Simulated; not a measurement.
Band-structure calculation of TaO2

System: TaO2 (3 atoms in the cell).
Method: DFT PBE, scalar-relativistic, plane waves, PAW, no spin polarisation.

The structure was made by a generator, so it may or may not be a known phase.

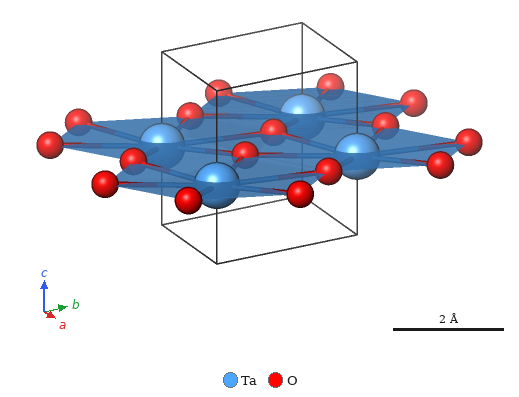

Fig. 1: The input geometry (polyhedral view of the cell of the calculation, seen slightly off an axis; polyhedra are completed across the faces of the cell). An atom can appear more than once, as a periodic image.

Input:
```yaml
crystal:
  lattice:
    - [3.6617485942, 0.0, 0.0]
    - [-1.8308742971, 3.1711673048, 0.0]
    - [0.0, 0.0, 3.2162838427]
  atoms:
    - { symbol: Ta, position: [0.0, 0.0, 0.4538828899] }
    - { symbol: O, position: [0.3333333333, 0.6666666667, 0.4978236251] }
    - { symbol: O, position: [0.6666666667, 0.3333333333, 0.4978236251] }
basis:
  ecutwfc: 420
kpoints:
  mp_grid: { grid: [12, 12, 14] }
  band_path:
    path:
      - [[0.0, 0.0, 0.0], [0.5, 0.0, 0.0], [0.33333333, 0.33333333, 0.0], [0.0, 0.0, 0.0], [0.0, 0.0, 0.5], [0.5, 0.0, 0.5], [0.33333333, 0.33333333, 0.5], [0.0, 0.0, 0.5]]
      - [[0.5, 0.0, 0.5], [0.5, 0.0, 0.0]]
      - [[0.33333333, 0.33333333, 0.5], [0.33333333, 0.33333333, 0.0]]
    npoints: 14
hamiltonian:
  xc: pbe
scf:
  occupations: { method: gaussian, width: 0.1 }
  n_extra_bands: 7
output:
  forces: true
  stress: true
  eigenvalues: true
  populations: true
  dos: { projected: true, de: 0.02, nscf_kmesh: { grid: [15, 15, 17] } }
  bader: true
  write_density: true
  write_potential: true
  elf: true
  volumetric_format: npy
```

Run on 1 thread of Arm Neoverse V1, 24 GiB of memory available, shared host.

Launched with:
```bash
dft run input.yaml --threads 1 --pin off --max-ram 2560MiB --backend cpu --events-out ev --progress --plain --runs-dir out
```

Log:
```
scf.n_extra_bands = 7 over 13 filled bands (N_el = 25.0): the run solves 20 bands
Engine: dft, aarch64-unknown-linux-gnu
Pseudopotentials: kind: paw
Pseudopotential: Ta, paw, valence charge 13, recommended cutoff 420 eV (normal), Ta.paw
Pseudopotential: O, paw, valence charge 6, recommended cutoff 420 eV (normal), O.paw
Functional definition: PBE
  parameter kappa = 0.804
  parameter beta = 0.06672455060314922
  exchange = pbe_x(kappa = kappa, mu = beta*pi^2/3)
  correlation = pbe_c(beta = beta)
Crystal: 3 atoms, lattice volume = 37.348 Å³
Basis set: ecut = 420 eV, 731 PW (Γ), exchange–correlation on 50×50×48 points (8 copies of the dense FFT grid, shifted against one another)
Bands: 20, of which v1, the nominal top of the filled ones, is band 13 counted from 1 (12 counted from 0)
Symmetry: 12 space group operations
Space group: P6mm (ITA 183), of the structure as read, at distance tolerance 3.3e-5 Å
k-points: 152 of 2016 (time reversal used)
Non-local potential: Ta, projectors of the file, l = 0: 3, l = 1: 2, l = 2: 2, l = 3: 1
Non-local potential: O, projectors of the file, l = 0: 2, l = 1: 2, l = 2: 1
PAW form: soft (Blöchl's): semilocal exchange-correlation on the pseudo side does not see the compensation charge
PAW one-centre angular grid: Ta, 590 points (default); XC on 64 Gauss nodes
PAW one-centre angular grid: O, 110 points (default); XC on 64 Gauss nodes
Initial density: superposition of atomic densities (neutral atoms: chi_scale 0, normalization atom), corrected by the library's trained network
Initial wavefunctions: pseudopotential atomic-orbital guess
Functional: x = pbe(κ = 0.804, μ = 0.2195149727645171), c = pbe(β = 0.06672455060314922)
SCF iter   1: F=—  HF=-11067.069778 eV  |F-HF|=—  |Δ(HF+E_count)|=         —  Δρ=1.61e-2  dr2=1.11e-1  ethr=1.77e-3  ⟨swp⟩=5.2  Hψ=15640  notcnv=0  defer=51
preconditioner: auto → none  [metal: Δε(μ)=0.008 eV  Ē_g=13.496 eV  σ=0.100 eV  W_gap=0.04  n_scr=8 (ndim 8)  ℏωp=25.1 eV  f_vac=0.000  D(μ)=0.56/eV (n_scr^D=0)  sad-step TF]
SCF iter   2: F=—  HF=-11067.059067 eV  |F-HF|=—  |Δ(HF+E_count)|=   1.07e-2  Δρ=1.07e-2  dr2=5.90e-2  ethr=4.43e-4  ⟨swp⟩=1.0  Hψ=4256  notcnv=0  defer=79
SCF iter   3: F=—  HF=-11067.046826 eV  |F-HF|=—  |Δ(HF+E_count)|=   1.22e-2  Δρ=1.56e-3  dr2=1.05e-3  ethr=2.36e-4  ⟨swp⟩=2.1  Hψ=3413  notcnv=0  defer=79
SCF iter   4: F=—  HF=-11067.046636 eV  |F-HF|=—  |Δ(HF+E_count)|=   1.90e-4  Δρ=4.41e-4  dr2=9.07e-5  ethr=4.20e-6  ⟨swp⟩=2.5  Hψ=4798  notcnv=0  defer=178
SCF iter   5: F=—  HF=-11067.046604 eV  |F-HF|=—  |Δ(HF+E_count)|=   3.22e-5  Δρ=8.35e-5  dr2=3.41e-6  ethr=3.63e-7  ⟨swp⟩=2.5  Hψ=4447  notcnv=0  defer=178
SCF iter   6: F=—  HF=-11067.046603 eV  |F-HF|=—  |Δ(HF+E_count)|=   4.55e-7  Δρ=2.16e-5  dr2=2.35e-7  ethr=1.37e-8  ⟨swp⟩=2.4  Hψ=4359  notcnv=0  defer=178
SCF iter   7: F=-11067.046603 eV  HF=-11067.046603 eV  |F-HF|=2.75e-9  |Δ(HF+E_count)|=   2.92e-8  Δρ=4.34e-6  dr2=6.34e-9  ethr=4.00e-10  ⟨swp⟩=12.5  Hψ=18695  notcnv=0
SCF 1 converged in 7 iterations: F = -11067.046603 eV  dr2 = 6.34e-9
  greatest PAW one-centre occupation: 0.999 electrons in one spin orbital (limit 2), on the Ta atom at site 0 (counted from 0), in its partial waves of l = 0
```

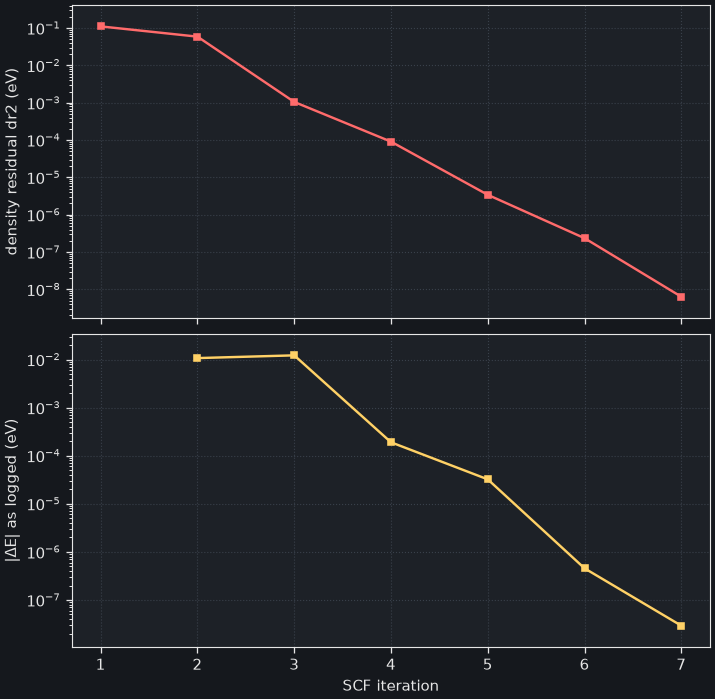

Fig. 2: Convergence of the self-consistent field: density residual dr2 and size of the energy change against the SCF iteration. The residual falls at every step.

```
NSCF: frozen V_eff on 129 k-points
NSCF: frozen V_eff on 243 k-points
SCF converged after 7 iterations
Free energy (F): -11067.046603 eV
Harris-Foulkes:  -11067.046603 eV  (|F-HF|=2.75e-9)
Internal energy: -11067.041501 eV  (E = F + TS)
E sigma→0 (E₀):  -11067.044052 eV
Entropy (-TS):   -0.005102 eV (-1.701 meV/atom)
Fermi energy:    11.561434 eV
--- Per-component energies (eV) ---
  E_band       = -178.779139
  E_kinetic    = 712.224085
  E_local      = -1484.489142  (includes V_loc(G=0)·N_el)
  E_nonlocal   = 109.623867
  E_hartree    = 528.452800
  E_xc         = -364.329438
  E_vxc        = -390.181401  (∫ρ·V_xc dr)
  E_paw        = -8711.603217  (= ΣΔE_a)
  E_vpaw       = -182.869133  (= ΣTr[D̂ρ^β])
  E_aug_tail   = 0.005066  (compensation charges beyond the density's cutoff)
  E_ewald      = -1856.925522
  E_smearing   = -0.005102  (= −TS)
  E_closure    = -0.000000  (closes the sum)
  Σ components = -11067.046603   (vs F -11067.046603, Δ=0.00e0)
--- Forces (eV/Å), atoms counted from 1 ---
  atom   1  Ta     0.00000000    -0.00000000     0.00000472
  atom   2  O      0.00000000     0.00000000    -0.00002683
  atom   3  O      0.00000000    -0.00000000    -0.00002683
  max |Σ_I F_I| component: 4.89e-5 eV/Å
--- Stress (GPa, compression-positive) ---
        0.004174      -0.000000      -0.000000
        0.000000       0.004174       0.000000
       -0.000000       0.000000       0.014067
  P = ⅓ Tr σ = 0.0075 GPa (0.075 kbar)
--- Band table (eV; the first three rows and the last of 152) ---
  k-point 0: bands = ["-57.3176", "-23.7763", "-23.5967", "-23.5967", "-8.6355", "-4.2660", "4.0092", "4.0092", "7.7599", "8.8230", "10.7993", "10.7993", "10.8569", "14.1151", "14.1151", "18.2074", "19.7165", "19.7165", "24.2493", "24.2493"]
  k-point 1: bands = ["-57.3171", "-23.7883", "-23.5956", "-23.5956", "-8.6251", "-4.2610", "4.0182", "4.0182", "7.5621", "9.1140", "10.7989", "10.7989", "10.8206", "14.0098", "14.0098", "18.2725", "19.7145", "19.7145", "24.5054", "24.5054"]
  k-point 2: bands = ["-57.3157", "-23.8219", "-23.5927", "-23.5927", "-8.5956", "-4.2468", "4.0435", "4.0435", "7.1888", "9.7803", "10.7222", "10.7953", "10.7953", "13.7340", "13.7340", "18.4375", "19.7080", "19.7080", "25.2292", "25.2292"]
  k-point 151: bands = ["-57.3024", "-23.9968", "-23.7212", "-23.7212", "-6.1833", "-6.1833", "4.2417", "6.7763", "6.7763", "8.5429", "8.5429", "11.8653", "13.7821", "13.7821", "15.3736", "16.1588", "16.1991", "16.1991", "23.4126", "24.9051"]
--- Löwdin populations: 3 sites ---
  site symbol       q [e]
     0     Ta     11.6427
     1      O      6.6195
     2      O      6.6195
  spilling = 0.004734 (of n_electrons = 25.000000)
--- Bader charges: 3 sites ---
  site symbol  charge [e]  shift [e]
     0     Ta      2.2353     0.0009
     1      O     -1.1176     0.0005
     2      O     -1.1176     0.0005
  estimated error of the sums over rays = 4.1e-4 e
```

File bader_charges.tsv:
```
# site	symbol	x_ang	y_ang	z_ang	partial_charge_e	electrons	volume_ang3	relative_density_drop	shared_charge_e	partial_wave_shift_e
# quadrature_error_electrons = 4.1e-4
0	Ta	0.0000	0.0000	1.4598	2.23526	70.76474	14.65	-	2.23526	0.00093
1	O	0.0000	2.1141	1.6011	-1.11763	9.11763	11.35	-	-1.11763	0.00046
2	O	1.8309	1.0571	1.6011	-1.11763	9.11763	11.35	-	-1.11763	0.00046
```

File populations.tsv:
```
# site	symbol	l	j	q
# orbitals = lowdin
# n_electrons = 25.000000
# spilling = 0.004734
0	Ta	0_5S	-	1.976712
0	Ta	0_6S	-	0.660359
0	Ta	1_5P	-	5.988857
0	Ta	2_5D	-	3.016739
1	O	0_2S	-	1.771023
1	O	1_2P	-	4.848468
2	O	0_2S	-	1.771023
2	O	1_2P	-	4.848468
```

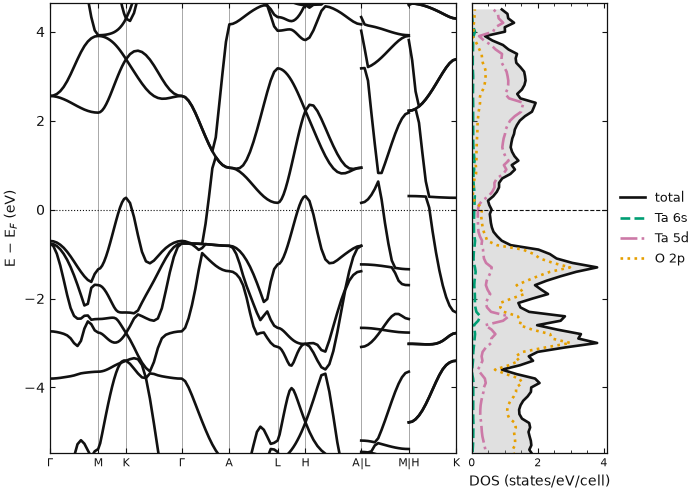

Fig. 3: Band structure along Γ–M–K–Γ–A–L–H–A|L–M|H–K and density of states (projected on Löwdin-orthogonalised atomic shells), with energies from the Fermi level. Bands cross the Fermi level: a metal at this level of theory.

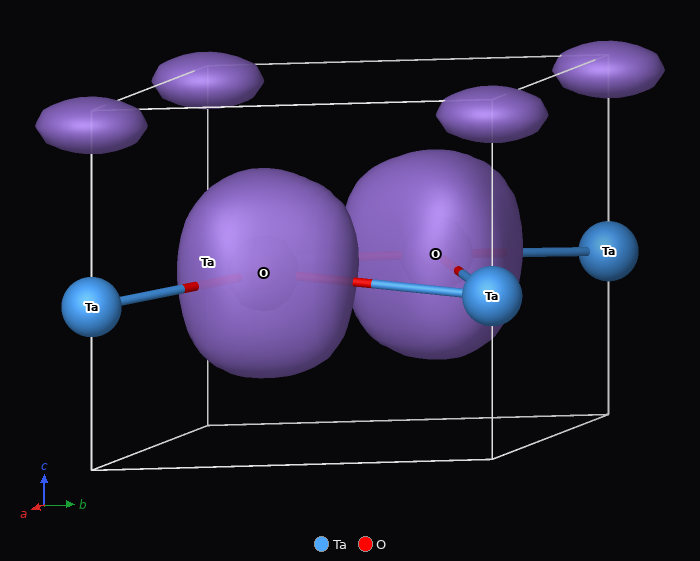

Fig. 4: Isosurface of the electron localisation function at 0.65 (purple), seen slightly off an axis. Only the valence region is drawn (cores and ρ < 0.01 e/Å³ removed). Sticks mark near contacts. The outline is the cell set on symmetry axes. Along the contacts the grid gives the following. Ta–O (2.12 Å): the ELF peaks at about 0.85 in the valence shell of O, 0.6 Å from its nucleus, and drops to about 0.20 between the two atoms (no shared pair; the contact is polar). In a PAW calculation such maps are meaningful between the atoms, not at the nuclei.

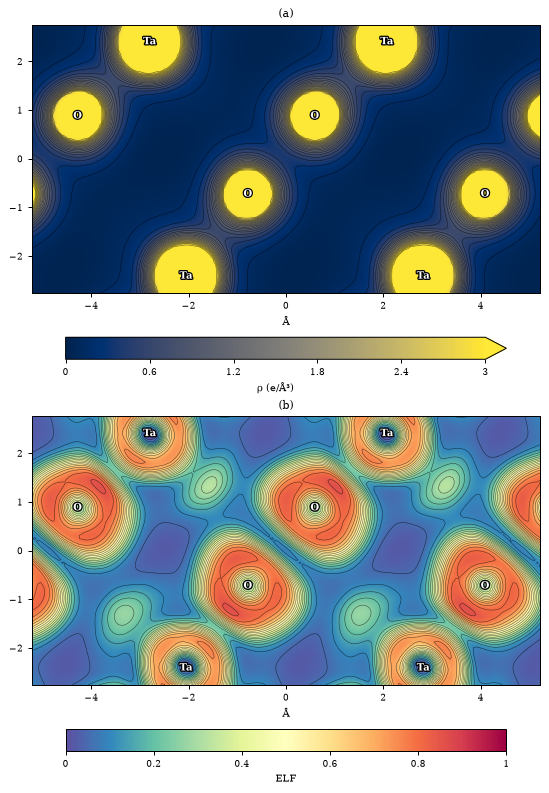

Fig. 5: (a) valence electron density; (b) electron localisation function on the (111) plane of the conventional cell. Atoms in the plane: Ta and O. Ta–O (2.12 Å): the density is about 0.67 e/Å³ at the midpoint; the ELF peaks at about 0.85 in the valence shell of O, 0.6 Å from its nucleus, and drops to about 0.20 between the two atoms (a polar contact without a shared pair, in a metal). Away from the nuclei the density in this plane falls to 0.03 e/Å³ at its lowest. The strong features right at Ta lie inside the PAW spheres (semicore, d or f shells) and say nothing about bonding.

Results in brief:

| quantity | value |
| --- | --- |
| outcome | converged |
| space group (tolerance 0.01 Å) | P6mm (183) |
| electrons treated | 25 |
| free energy | −11067.0466 eV |
| Fermi energy | 11.561 eV |
| gap on the k-point mesh | none (metallic) |
| pressure | 0.01 GPa |
| largest force (length of the vector) | under 0.001 eV/Å |
| wall time | 50 s |
| peak memory | 0.39 GiB |

Spin–orbit coupling is left out, which matters for Ta. The cell holds an odd number of electrons but the run has no spin polarisation.
